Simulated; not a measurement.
Geometry relaxation of Gd$_{2}$SeO$_{2}$ (part 1 of 2)

The run: geometry relaxation of Gd$_{2}$SeO$_{2}$ (5 atoms in the cell). Method and program: DFT PBEsol+U, scalar-relativistic, plane waves, PAW, Ueff = 6 eV on Gd f, spin-polarised.

The structure was built on a prototype by a generator; it need not be a known phase. Figures and captions count atoms from 1; the log counts them from 0 in places.

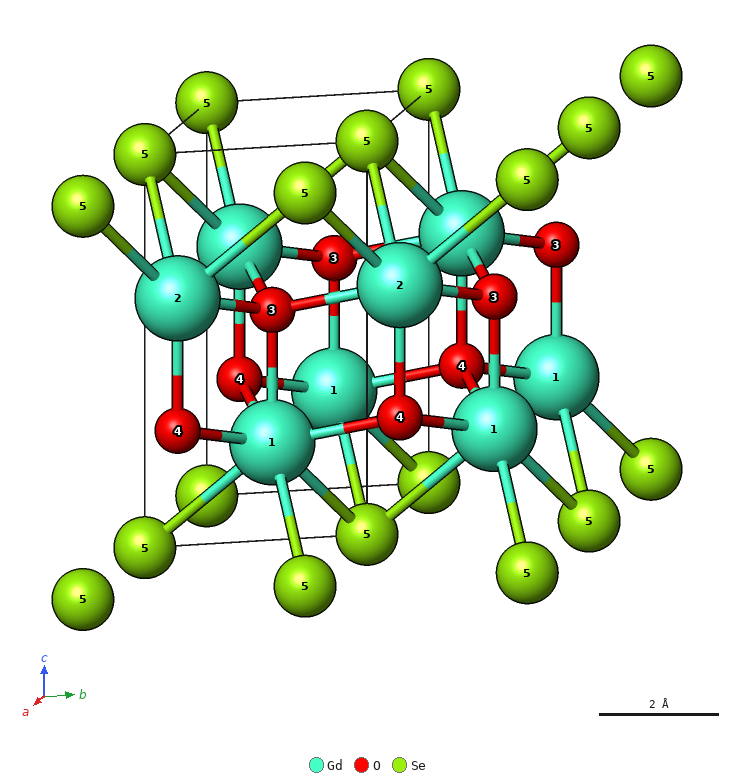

Fig. 1: The structure as given in the input (ball-and-stick view of the cell of the calculation, repeated 2 × 2 × 1, seen slightly off an axis; atoms are numbered from 1 in the order of the input). An atom can appear more than once, as a periodic image.

**Summary**

- outcome: converged
- space group (tolerance 0.01 Å): P-3m1 (164)
- electrons treated: 64
- free energy: −25011.9007 eV
- Fermi energy: 13.035 eV
- gap on the k-point mesh: 1.80 eV
- net moment of the cell: 14.00 μB
- integrated absolute moment: 14.23 μB
- pressure: −0.01 GPa
- final volume: 88.30 Å³
- largest force (length of the vector) at the end: 0.001 eV/Å
- final cell: a = 3.864 Å, b = 3.864 Å, c = 6.830 Å, α = 90.00°, β = 90.00°, γ = 120.00°
- hardware: 8 threads of Intel Xeon (Granite Rapids), 32 GiB of memory available, shared host
- wall time: 12 s (CPU time 77 s)
- peak memory: 0.93 GiB

The electronic state found may not be the lowest one. DFT+U on an f shell has many self-consistent states, and spin–orbit coupling is left out here.

**The input**
```yaml
crystal:
  lattice:
    - [3.868112197, 0.0, 0.0]
    - [-1.9340560985, 3.3498834273, 0.0]
    - [0.0, 0.0, 6.8239286614]
  atoms:
    - { symbol: Gd, position: [0.3333333333, 0.6666666667, 0.2894469048], spin: 7.54 }
    - { symbol: Gd, position: [0.6666666667, 0.3333333333, 0.7105530952], spin: 7.54 }
    - { symbol: O, position: [0.3333333333, 0.6666666667, 0.6259706143] }
    - { symbol: O, position: [0.6666666667, 0.3333333333, 0.3740293857] }
    - { symbol: Se, position: [0.0, 0.0, 0.0] }
basis:
  ecutwfc: 420
kpoints:
  mp_grid: { grid: [9, 9, 4] }
hamiltonian:
  xc: pbesol
  hubbard: { sites: [{ species: Gd, l: f, u_eff: 6.0 }] }
scf:
  occupations: { method: gaussian, width: 0.02 }
  lower_state_search: "off"
output:
  forces: true
  stress: true
  eigenvalues: true
  populations: true
  hubbard: { sites: [{ species: Gd, l: f }] }
magnetization:
  spin_polarized: true
relax:
  adjacent_minimum: "off"
  f_tol: 0.005
  max_steps: 80
  cell: { stress_tol: 0.05 }
```

Command:
```bash
dft run input.yaml --threads 8 --pin off --max-ram 14336MiB --backend cpu --events-out ev --progress --plain --runs-dir out
```

**Output**
```
Gd: projections on atomic orbitals take those of the free atom [Kr 4d10] 4f7 5s2 5p6 5d1 6s2, of charge +0.00 (hamiltonian.pseudopotentials.projection_atoms); the dataset's partial waves leave at most 2.5e-4 of an orbital's norm unspanned inside its sphere
O: projections on atomic orbitals take those of the free atom [He] 2s2 2p4, of charge +0.00 (hamiltonian.pseudopotentials.projection_atoms); the dataset's partial waves leave at most 1.9e-8 of an orbital's norm unspanned inside its sphere
Se: projections on atomic orbitals take those of the free atom [Ar] 3d10 4s2 4p4, of charge +0.00 (hamiltonian.pseudopotentials.projection_atoms); the dataset's partial waves leave at most 2.3e-6 of an orbital's norm unspanned inside its sphere
Engine: dft, x86_64-unknown-linux-gnu
Pseudopotentials: kind: paw
Pseudopotential: Gd, paw, valence charge 18, recommended cutoff 420 eV (normal), Gd.paw
Pseudopotential: O, paw, valence charge 6, recommended cutoff 420 eV (normal), O.paw
Pseudopotential: Se, paw, valence charge 16, recommended cutoff 420 eV (normal), Se.paw
Functional definition: PBEsol
  exchange = pbesol_x
  correlation = pbesol_c
Crystal: 5 atoms, lattice volume = 88.423 Å³
Basis set: ecut = 420 eV, 1751 PW (Γ), exchange–correlation on 54×54×96 points (8 copies of the dense FFT grid, shifted against one another)
Bands: 48, of which v1, the nominal top of the filled ones, is band 32 counted from 1 (31 counted from 0)
Symmetry: 12 space group operations
Space group: P-3m1 (ITA 164), of the structure as read, at distance tolerance 4.5e-5 Å
Magnetic group: BNS 164.85 (UNI 1315), of the structure as read, at distance tolerance 4.5e-5 Å
k-points: 43 of 324
Non-local potential: Gd, projectors of the file, l = 0: 3, l = 1: 2, l = 2: 2, l = 3: 3
Non-local potential: O, projectors of the file, l = 0: 2, l = 1: 2, l = 2: 1
Non-local potential: Se, projectors of the file, l = 0: 2, l = 1: 2, l = 2: 3, l = 3: 1
PAW form: soft (Blöchl's): semilocal exchange-correlation on the pseudo side does not see the compensation charge
PAW frozen core: Gd, regenerated for the run's functional, and the local potential with it (the file was generated under x = pbe(κ = 0.804, μ = 0.2195149727645171), c = pbe(β = 0.06672455060314922))
PAW frozen core: O, regenerated for the run's functional, and the local potential with it (the file was generated under x = pbe(κ = 0.804, μ = 0.2195149727645171), c = pbe(β = 0.06672455060314922))
PAW frozen core: Se, regenerated for the run's functional, and the local potential with it (the file was generated under x = pbe(κ = 0.804, μ = 0.2195149727645171), c = pbe(β = 0.06672455060314922))
PAW one-centre angular grid: Gd, 590 points (default); XC on 64 Gauss nodes
PAW one-centre angular grid: O, 110 points (default); XC on 64 Gauss nodes
PAW one-centre angular grid: Se, 590 points (default); XC on 64 Gauss nodes
Initial density: superposition of atomic densities (chi_scale 0.1, normalization cell, long waves kept (reshape's long-wave potential 0.20 eV rms))
Starting moments: Σ|m| = 15.08 μB on 2 of 5 sites
Initial wavefunctions: pseudopotential atomic-orbital guess
Functional: x = pbesol(κ = 0.804, μ = 0.12345679012345678), c = pbesol(β = 0.046)
SCF iter   1: F=—  HF=-25005.828708 eV  |F-HF|=—  |Δ(HF+E_count)|=         —  Δρ=2.28e-1 (↑2.10e-1 ↓2.28e-1)  dr2=4.02e0  dr2_m=3.79e1  M=14.000 μB ∫|m|=14.792 μB  β_m=1.00  ethr=3.10e-3  ⟨swp⟩=5.8  Hψ=15022  notcnv=0
preconditioner: auto → Resta (q_TF=auto, 2.585 Å⁻¹)  ε∞=5.2  [insulator: Δε(μ)=1.662 eV  Ē_g=13.684 eV  σ=0.020 eV  W_gap=1.00  n_scr=22 (ndim 8)  ℏωp=27.9 eV  f_vac=0.000  D(μ)=0.00/eV (n_scr^D=0)  ε∞_Penn≈5.2]
spin=Collinear: Resta preconditioning applied to the charge; magnetization (m = ρ↑ − ρ↓) channel mixes plain (no charge-response kernel on spin).
SCF iter   2: F=—  HF=-24999.786062 eV  |F-HF|=—  |Δ(HF+E_count)|=    6.04e0  Δρ=2.99e-2 (↑2.18e-2 ↓2.99e-2)  dr2=1.06e0  dr2_m=2.44e-1  M=14.000 μB ∫|m|=14.392 μB  β_m=1.00  ethr=3.10e-3  ⟨swp⟩=2.9  Hψ=8791  notcnv=0  defer=384
SCF iter   3: F=—  HF=-25005.626949 eV  |F-HF|=—  |Δ(HF+E_count)|=    5.84e0  Δρ=1.19e-2 (↑1.19e-2 ↓9.08e-3)  dr2=3.85e-1  dr2_m=5.78e-3  M=14.000 μB ∫|m|=14.265 μB  β_m=1.00  ethr=1.65e-3  ⟨swp⟩=3.0  Hψ=7198  notcnv=0  defer=384
SCF iter   4: F=—  HF=-25008.953224 eV  |F-HF|=—  |Δ(HF+E_count)|=    3.33e0  Δρ=3.82e-3 (↑3.82e-3 ↓2.54e-3)  dr2=4.29e-2  dr2_m=1.90e-3  M=14.000 μB ∫|m|=14.243 μB  β_m=0.30  ethr=6.02e-4  ⟨swp⟩=3.2  Hψ=9223  notcnv=0  defer=327
SCF iter   5: F=—  HF=-25010.469994 eV  |F-HF|=—  |Δ(HF+E_count)|=    1.52e0  Δρ=3.27e-3 (↑3.27e-3 ↓2.53e-3)  dr2=1.84e-2  dr2_m=2.66e-3  M=14.000 μB ∫|m|=14.238 μB  β_m=0.30  ethr=6.70e-5  ⟨swp⟩=2.5  Hψ=7945  notcnv=0  defer=322
Mixer restart at iter 5: flushing history
spin-set hold released at iteration 5 (site moments contracting): the magnetisation degrees of freedom join the quasi-Newton model from the next iteration; the mixer history was flushed
SCF iter   6: F=—  HF=-25011.189826 eV  |F-HF|=—  |Δ(HF+E_count)|=   7.20e-1  Δρ=2.64e-3 (↑2.64e-3 ↓2.45e-3)  dr2=1.12e-2  dr2_m=2.80e-3  M=14.000 μB ∫|m|=14.234 μB  β_m=0.65  ethr=2.88e-5  ⟨swp⟩=2.5  Hψ=7930  notcnv=0  defer=322
SCF iter   7: F=—  HF=-25011.900215 eV  |F-HF|=—  |Δ(HF+E_count)|=   7.10e-1  Δρ=1.71e-3 (↑1.71e-3 ↓7.44e-4)  dr2=2.09e-3  dr2_m=1.06e-3  M=14.000 μB ∫|m|=14.227 μB  β_m=0.66  ethr=1.76e-5  ⟨swp⟩=3.8  Hψ=9181  notcnv=0  defer=322
SCF iter   8: F=—  HF=-25011.900080 eV  |F-HF|=—  |Δ(HF+E_count)|=   1.35e-4  Δρ=5.21e-4 (↑3.81e-4 ↓5.21e-4)  dr2=6.60e-4  dr2_m=9.29e-5  M=14.000 μB ∫|m|=14.228 μB  β_m=0.70  ethr=3.26e-6  ⟨swp⟩=2.5  Hψ=7853  notcnv=0  defer=322
SCF iter   9: F=—  HF=-25011.900281 eV  |F-HF|=—  |Δ(HF+E_count)|=   2.01e-4  Δρ=3.01e-4 (↑3.01e-4 ↓2.10e-4)  dr2=2.80e-4  dr2_m=2.16e-5  M=14.000 μB ∫|m|=14.228 μB  β_m=0.81  ethr=1.03e-6  ⟨swp⟩=2.3  Hψ=6757  notcnv=0  defer=322
SCF iter  10: F=—  HF=-25011.900385 eV  |F-HF|=—  |Δ(HF+E_count)|=   1.04e-4  Δρ=1.84e-4 (↑1.84e-4 ↓1.57e-4)  dr2=1.02e-4  dr2_m=3.02e-6  M=14.000 μB ∫|m|=14.229 μB  β_m=0.76  ethr=4.37e-7  ⟨swp⟩=2.0  Hψ=5369  notcnv=0  defer=322
SCF iter  11: F=—  HF=-25011.900400 eV  |F-HF|=—  |Δ(HF+E_count)|=   1.51e-5  Δρ=5.68e-5 (↑5.36e-5 ↓5.68e-5)  dr2=1.72e-5  dr2_m=5.27e-8  M=14.000 μB ∫|m|=14.229 μB  β_m=0.82  ethr=1.60e-7  ⟨swp⟩=2.0  Hψ=5450  notcnv=0  defer=322
SCF iter  12: F=—  HF=-25011.900405 eV  |F-HF|=—  |Δ(HF+E_count)|=   5.33e-6  Δρ=9.11e-6 (↑9.11e-6 ↓8.80e-6)  dr2=5.10e-7  dr2_m=1.80e-9  M=14.000 μB ∫|m|=14.229 μB  β_m=0.85  ethr=2.68e-8  ⟨swp⟩=2.1  Hψ=5412  notcnv=0  defer=322
iter 13 did not close the SCF: its close was put off until two iterations running show no level that it waits for move by more than its bar (scf_convergence_deferred on its scf_iter line)
SCF iter  13: F=-25011.900405 eV  HF=-25011.900405 eV  |F-HF|=4.95e-9  |Δ(HF+E_count)|=   2.02e-7  Δρ=1.68e-6 (↑1.63e-6 ↓1.68e-6)  dr2=1.18e-8  dr2_m=3.10e-10  M=14.000 μB ∫|m|=14.229 μB  β_m=0.83  ethr=1.56e-10  ⟨swp⟩=10.9  Hψ=20653  notcnv=0
iter 14 did not close the SCF: its close was put off until two iterations running show no level that it waits for move by more than its bar (scf_convergence_deferred on its scf_iter line)
SCF iter  14: F=-25011.900405 eV  HF=-25011.900405 eV  |F-HF|=2.80e-10  |Δ(HF+E_count)|=   2.51e-9  Δρ=7.10e-7 (↑4.91e-7 ↓7.10e-7)  dr2=7.85e-10  dr2_m=9.12e-11  M=14.000 μB ∫|m|=14.229 μB  β_m=0.90  ethr=1.85e-11  ⟨swp⟩=2.1  Hψ=11710  notcnv=0
SCF iter  15: F=-25011.900405 eV  HF=-25011.900405 eV  |F-HF|=1.46e-11  |Δ(HF+E_count)|=  1.02e-10  Δρ=1.29e-7 (↑1.29e-7 ↓1.11e-7)  dr2=6.04e-11  dr2_m=6.20e-13  M=14.000 μB ∫|m|=14.229 μB  ethr=1.23e-12  ⟨swp⟩=2.0  Hψ=11382  notcnv=0
SCF 1 converged in 15 iterations: F = -25011.900405 eV  dr2 = 6.04e-11
  greatest PAW one-centre occupation: 1.000 electrons in one spin orbital (limit 2), on the Se atom at site 4 (counted from 0), in its partial waves of l = 2
relax step   1: F+E_penalty+E_count = -25011.90040520 eV  Δ(F+E_penalty+E_count) = +0.000e0 eV  max|allowed force component| = 4.695e-2 eV/Å  Δτ_max = 0.0000 Å  P = -0.113 GPa  Ω = 88.423 Å³  (15 SCF iters, dr2 threshold 1.00e-7 eV, accepted)
Crystal: 5 atoms, lattice volume = 88.128 Å³
Basis set: ecut = 420 eV, 1727 PW (Γ), exchange–correlation on 54×54×96 points (8 copies of the dense FFT grid, shifted against one another)
Initial density: handed on by an earlier stage of this run
Starting moments: Σ|m| = 15.08 μB on 2 of 5 sites; this step starts from the density that it was given
Initial wavefunctions: those handed on with the density
iter 1 solved again at ethr=1.60e-6 eV; its pass at ethr=3.10e-3 eV (dr2=1.02e-3 eV) is discarded
SCF iter   1: F=—  HF=-25011.895033 eV  |F-HF|=—  |Δ(HF+E_count)|=         —  Δρ=5.04e-3 (↑4.22e-3 ↓5.04e-3)  dr2=1.16e-3  dr2_m=1.71e-2  M=14.000 μB ∫|m|=14.231 μB  β_m=0.30  ethr=1.60e-6  ⟨swp⟩=2.3  Hψ=19293  notcnv=0
preconditioner: auto → Resta (q_TF=auto, 2.587 Å⁻¹)  ε∞=4.7  [insulator: Δε(μ)=1.869 eV  Ē_g=14.612 eV  σ=0.020 eV  W_gap=1.00  n_scr=22 (ndim 8)  ℏωp=28.0 eV  f_vac=0.031  D(μ)=0.00/eV (n_scr^D=0)  ε∞_Penn≈4.7]
spin=Collinear: Resta preconditioning applied to the charge; magnetization (m = ρ↑ − ρ↓) channel mixes plain (no charge-response kernel on spin).
SCF iter   2: F=—  HF=-25011.897478 eV  |F-HF|=—  |Δ(HF+E_count)|=   2.45e-3  Δρ=3.62e-3 (↑3.04e-3 ↓3.62e-3)  dr2=4.79e-4  dr2_m=8.90e-3  M=14.000 μB ∫|m|=14.230 μB  β_m=0.65  ethr=1.60e-6  ⟨swp⟩=2.0  Hψ=4919  notcnv=0
SCF iter   3: F=—  HF=-25011.900384 eV  |F-HF|=—  |Δ(HF+E_count)|=   2.91e-3  Δρ=1.96e-4 (↑1.93e-4 ↓1.96e-4)  dr2=8.96e-5  dr2_m=4.45e-6  M=14.000 μB ∫|m|=14.229 μB  β_m=0.59  ethr=7.49e-7  ⟨swp⟩=2.0  Hψ=7419  notcnv=0
SCF iter   4: F=—  HF=-25011.900364 eV  |F-HF|=—  |Δ(HF+E_count)|=   2.05e-5  Δρ=4.80e-5 (↑3.70e-5 ↓4.80e-5)  dr2=2.58e-6  dr2_m=6.01e-7  M=14.000 μB ∫|m|=14.229 μB  β_m=0.71  ethr=1.40e-7  ⟨swp⟩=2.0  Hψ=5784  notcnv=0
SCF iter   5: F=—  HF=-25011.900363 eV  |F-HF|=—  |Δ(HF+E_count)|=   8.14e-7  Δρ=1.40e-5 (↑1.40e-5 ↓1.31e-5)  dr2=2.91e-7  dr2_m=5.70e-8  M=14.000 μB ∫|m|=14.229 μB  β_m=0.72  ethr=4.04e-9  ⟨swp⟩=2.0  Hψ=6839  notcnv=0
SCF iter   6: F=-25011.900363 eV  HF=-25011.900363 eV  |F-HF|=6.46e-8  |Δ(HF+E_count)|=   7.41e-8  Δρ=4.53e-6 (↑4.53e-6 ↓3.43e-6)  dr2=3.37e-8  dr2_m=3.94e-9  M=14.000 μB ∫|m|=14.228 μB  ethr=2.15e-10  ⟨swp⟩=6.6  Hψ=17624  notcnv=0
SCF 2 converged in 6 iterations: F = -25011.900363 eV  dr2 = 3.37e-8
relax step   2: F+E_penalty+E_count = -25011.90036300 eV  Δ(F+E_penalty+E_count) = +4.220e-5 eV  max|allowed force component| = 1.011e-1 eV/Å  Δτ_max = 0.0072 Å  P = +0.160 GPa  Ω = 88.128 Å³  energy of the carried Pulay correction = +5.771e-4 eV  (6 SCF iters, dr2 threshold 1.38e-7 eV, rejected (line search))
Crystal: 5 atoms, lattice volume = 88.309 Å³
iter 1 solved again at ethr=7.98e-7 eV; its pass at ethr=3.10e-3 eV (dr2=5.10e-4 eV) is discarded
SCF iter   1: F=—  HF=-25011.898197 eV  |F-HF|=—  |Δ(HF+E_count)|=         —  Δρ=3.57e-3 (↑2.99e-3 ↓3.57e-3)  dr2=5.70e-4  dr2_m=8.59e-3  M=14.000 μB ∫|m|=14.228 μB  β_m=0.30  ethr=7.98e-7  ⟨swp⟩=2.4  Hψ=18815  notcnv=0
preconditioner: auto → Resta (q_TF=auto, 2.586 Å⁻¹)  ε∞=4.7  [insulator: Δε(μ)=1.792 eV  Ē_g=14.613 eV  σ=0.020 eV  W_gap=1.00  n_scr=22 (ndim 8)  ℏωp=27.9 eV  f_vac=0.031  D(μ)=0.00/eV (n_scr^D=0)  ε∞_Penn≈4.7]
spin=Collinear: Resta preconditioning applied to the charge; magnetization (m = ρ↑ − ρ↓) channel mixes plain (no charge-response kernel on spin).
SCF iter   2: F=—  HF=-25011.899422 eV  |F-HF|=—  |Δ(HF+E_count)|=   1.22e-3  Δρ=2.57e-3 (↑2.16e-3 ↓2.57e-3)  dr2=2.32e-4  dr2_m=4.47e-3  M=14.000 μB ∫|m|=14.228 μB  β_m=0.65  ethr=7.98e-7  ⟨swp⟩=2.0  Hψ=4915  notcnv=0
SCF iter   3: F=—  HF=-25011.900881 eV  |F-HF|=—  |Δ(HF+E_count)|=   1.46e-3  Δρ=1.42e-4 (↑1.42e-4 ↓1.41e-4)  dr2=4.84e-5  dr2_m=2.34e-6  M=14.000 μB ∫|m|=14.229 μB  β_m=0.59  ethr=3.62e-7  ⟨swp⟩=2.0  Hψ=6469  notcnv=0
SCF iter   4: F=—  HF=-25011.900868 eV  |F-HF|=—  |Δ(HF+E_count)|=   1.26e-5  Δρ=3.51e-5 (↑2.45e-5 ↓3.51e-5)  dr2=1.28e-6  dr2_m=3.14e-7  M=14.000 μB ∫|m|=14.229 μB  β_m=0.71  ethr=7.56e-8  ⟨swp⟩=2.0  Hψ=6072  notcnv=0
SCF iter   5: F=—  HF=-25011.900869 eV  |F-HF|=—  |Δ(HF+E_count)|=   4.36e-7  Δρ=9.39e-6 (↑9.39e-6 ↓8.47e-6)  dr2=1.14e-7  dr2_m=2.72e-8  M=14.000 μB ∫|m|=14.229 μB  β_m=0.73  ethr=2.00e-9  ⟨swp⟩=2.0  Hψ=6683  notcnv=0
SCF iter   6: F=—  HF=-25011.900869 eV  |F-HF|=—  |Δ(HF+E_count)|=   2.26e-8  Δρ=3.20e-6 (↑3.20e-6 ↓2.24e-6)  dr2=1.59e-8  dr2_m=1.75e-9  M=14.000 μB ∫|m|=14.229 μB  β_m=0.63  ethr=1.78e-10  ⟨swp⟩=2.0  Hψ=6504  notcnv=0
SCF iter   7: F=—  HF=-25011.900869 eV  |F-HF|=—  |Δ(HF+E_count)|=   1.42e-8  Δρ=9.50e-7 (↑7.63e-7 ↓9.50e-7)  dr2=1.95e-9  dr2_m=1.57e-10  M=14.000 μB ∫|m|=14.229 μB  β_m=0.81  ethr=2.49e-11  ⟨swp⟩=2.0  Hψ=6880  notcnv=0
SCF iter   8: F=—  HF=-25011.900869 eV  |F-HF|=—  |Δ(HF+E_count)|=  7.68e-10  Δρ=2.21e-7 (↑2.17e-7 ↓2.21e-7)  dr2=1.76e-10  dr2_m=4.83e-12  M=14.000 μB ∫|m|=14.229 μB  β_m=0.90  ethr=3.05e-12  ⟨swp⟩=2.5  Hψ=6835  notcnv=0
SCF iter   9: F=—  HF=-25011.900869 eV  |F-HF|=—  |Δ(HF+E_count)|=  1.13e-10  Δρ=7.71e-8 (↑7.71e-8 ↓7.54e-8)  dr2=2.17e-11  dr2_m=1.18e-13  M=14.000 μB ∫|m|=14.229 μB  β_m=0.73  ethr=1.00e-12  ⟨swp⟩=5.0  Hψ=14658  notcnv=0
SCF iter  10: F=-25011.900869 eV  HF=-25011.900869 eV  |F-HF|=7.28e-12  |Δ(HF+E_count)|=  3.64e-11  Δρ=2.70e-8 (↑2.65e-8 ↓2.70e-8)  dr2=1.89e-12  dr2_m=1.18e-13  M=14.000 μB ∫|m|=14.229 μB  ethr=1.00e-12  ⟨swp⟩=4.9  Hψ=13929  notcnv=0
SCF 3 converged in 10 iterations: F = -25011.900869 eV  dr2 = 1.89e-12
relax step   3: F+E_penalty+E_count = -25011.90086879 eV  Δ(F+E_penalty+E_count) = -4.636e-4 eV  max|allowed force component| = 7.121e-3 eV/Å  Δτ_max = 0.0021 Å  P = -0.001 GPa  Ω = 88.309 Å³  energy of the carried Pulay correction = +2.227e-4 eV  (10 SCF iters, accepted)
Crystal: 5 atoms, lattice volume = 88.305 Å³
iter 1 solved again at ethr=6.20e-9 eV; its pass at ethr=3.10e-3 eV (dr2=3.97e-6 eV) is discarded
```
